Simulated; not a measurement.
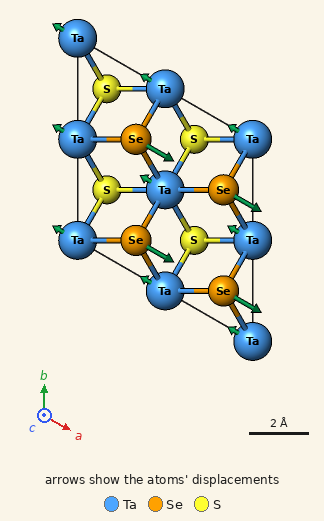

The lowest optical mode of a free-standing layer of TaSeS (a generated structure), space group P3m1 (No. 156), at the zone centre. Displacements are drawn as green arrows; their common scale and sign are arbitrary. A ball-and-stick model of the 2 × 2 repeat of the cell, outlined in the plane, without the vacuum, seen along the c axis.

Theory: DFT PBE, scalar-relativistic, plane waves, PAW. Set-up: plane-wave cutoff 420 eV; k-point mesh 18 × 18 × 1; occupations fermi dirac; smearing width 0.15 eV; no spin polarisation.

The frequencies depend somewhat on the k-mesh and the smearing.

Is this crystal at a minimum with respect to the drawn distortion?

Answer. Yes: this softest mode has a real frequency, and so have all others here. That speaks for this wave vector alone: the rest of the zone wasn't checked in this run. This is the E mode (doubly degenerate; one member of the set is drawn) at 17.2 meV, the lowest optical level, infrared- and Raman-active by symmetry. The S atoms hardly move; the Se sublattice moves against the Ta sublattice, along a of the drawn cell; the kinetic energy is shared as Se 69 %, Ta 31 %. The crystal is a metal, so free carriers screen the infrared response.

Limits of the set-up: the cell has an odd number of electrons but was run without spin polarisation; an odd number of electrons was run without spin polarisation, which fails if the electron would localise.

Run time: the PBE phonon run behind this needed 11 min (wall time) on one thread of Intel Xeon Platinum 8259CL (Skylake/Cascade Lake), with a peak memory of 2.2 GiB. Launch command: `dft run input.yaml --threads 1 --pin off --max-ram 3072MiB --backend cpu --events-out ev --progress --plain --runs-dir out`. The host was shared, and the program was a development build.
